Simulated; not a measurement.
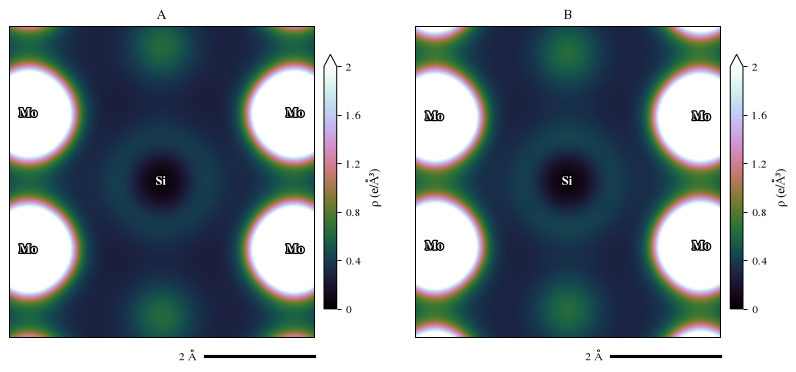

SiMo$_{3}$. The valence pseudo-density of two cells that differ in size and shape, on the (010) plane of each (indices in the axes of the calculation cell), at one length scale and on one colour scale; one has 14.2 and the other 14.9 Å³ an atom.

Method: DFT, PBE, plane-wave PAW, default files, scalar-relativistic, frozen cores.

**Which is the denser cell? Describe the effect of the change.**

Panel B is the smaller cell, by 5 % in volume. From the larger cell to the smaller, one Si–Mo contact goes from 2.75 to 2.72 Å; Mo–Mo goes from 2.50 to 2.37 Å, and the density at its midpoint from 0.58 to 0.72 e/Å³; the pressure goes from −2.7 to 11 GPa.

Of two timed runs behind this (inputs of 8 atoms), the shorter took 3 min of wall time and the longer 3.5 min, on one thread of Intel Xeon at 2.5 GHz (Skylake/Cascade Lake). The hosts were shared with other jobs. The program was a development build.
